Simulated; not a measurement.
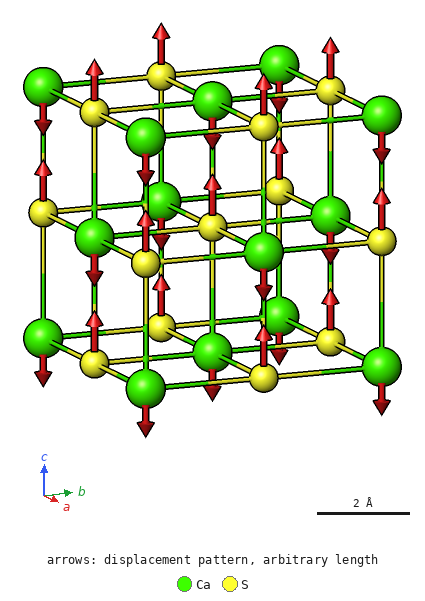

One vibrational mode of a crystal of CaS (a generated structure) at a fixed volume at the zone centre. Displacements are drawn as red arrows; their common scale and sign are arbitrary. The picture is a ball-and-stick view of the conventional cell (4 times the calculation's cell), seen slightly off an axis. Lengths and directions refer to the drawn axes.

All numbers below come from an electronic-structure code, DFT LDA, scalar-relativistic, plane waves, PAW. Set-up: plane-wave cutoff 420 eV; k-point mesh 8 × 8 × 8; occupations fixed; no spin polarisation.

Frequencies are those without the non-analytic (LO–TO) term.

Q: Give the symmetry, activity and frequency of this mode.

A: This is the T₁u mode (triply degenerate; one member of the set is drawn) at 6.84 THz, the only optical level, infrared-active by symmetry. The S sublattice moves against the Ca sublattice, along c; it stretches short Ca–S bonds (2.81 Å); the kinetic energy is shared as S 56 %, Ca 44 %. Its infrared intensity is 22 (D/Å)²/amu for the set. The value is the transverse one; the longitudinal partner lies at 342 cm⁻¹.

Cost: the LDA phonon run behind this needed 28 s of wall time on one thread of Arm Neoverse V2, with a peak memory of 0.41 GiB. Command: `dft run input.yaml --threads 1 --pin off --max-ram 1228MiB --backend cpu --events-out ev --progress --plain --runs-dir out`. The host was shared, so the time is rough. The program was a development build.
